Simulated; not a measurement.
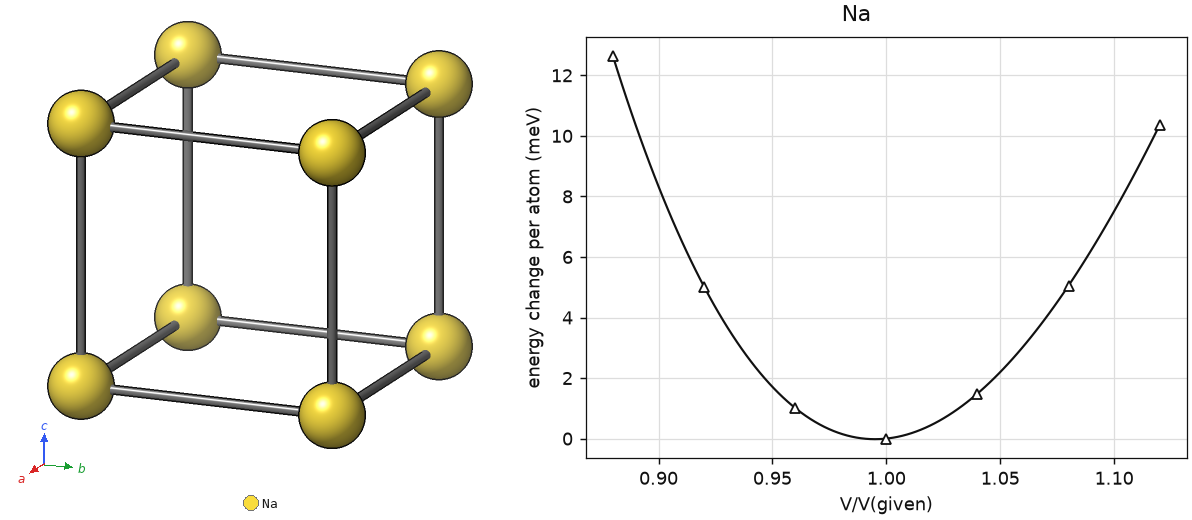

The picture above shows the energy change per atom against V/V(given) for Na, space group Pm-3m (No. 221). The conventional cell is drawn beside the plot.

The given structure:
```cif
data_structure
_symmetry_space_group_name_H-M 'P 1'
_symmetry_Int_Tables_number 1
_cell_length_a 3.4182
_cell_length_b 3.4182
_cell_length_c 3.4182
_cell_angle_alpha 90.000
_cell_angle_beta 90.000
_cell_angle_gamma 90.000
_cell_volume 39.94
loop_
_atom_site_label
_atom_site_type_symbol
_atom_site_fract_x
_atom_site_fract_y
_atom_site_fract_z
_atom_site_occupancy
Na1 Na 0.00000 0.00000 0.00000 1
```

Method: plane-wave DFT, scalar-relativistic PAW made under PBE with cores redone for the functional, no dispersion; the given relaxed cell is scaled uniformly, energy at zero smearing counts from the unscaled cell, pressure at the given Fermi-Dirac smearing is positive in compression. Level: r2SCAN, no spin polarisation.

wave cutoff 500 eV; smearing width 0.1 eV; k mesh 10×10×10.

V(given) is 39.94 Å³/atom.

From this curve and the settings, what does the calculation give for the pressure at the same points?

The pressure falls from 0.98 GPa at V/V(given) 0.88 to −0.59 GPa at 1.12, and changes sign near 1.00.

```
V/V(given)  pressure (GPa)
      0.88            0.98
      0.92            0.59
      0.96            0.26
      1.00           -0.02
      1.04           -0.24
      1.08           -0.44
      1.12           -0.59
```

Cost: 7 timed runs behind this (r2SCAN equation of state) took 3 to 7.3 s of wall time each (median 5.1 s), on one thread of Intel Xeon Platinum 8259CL (Skylake/Cascade Lake). Launch command: `dft run input.yaml --threads 1 --pin off --max-ram 3584MiB --backend cpu --events-out ev --progress --plain --runs-dir out`. The hosts were shared, and the program was a development build.
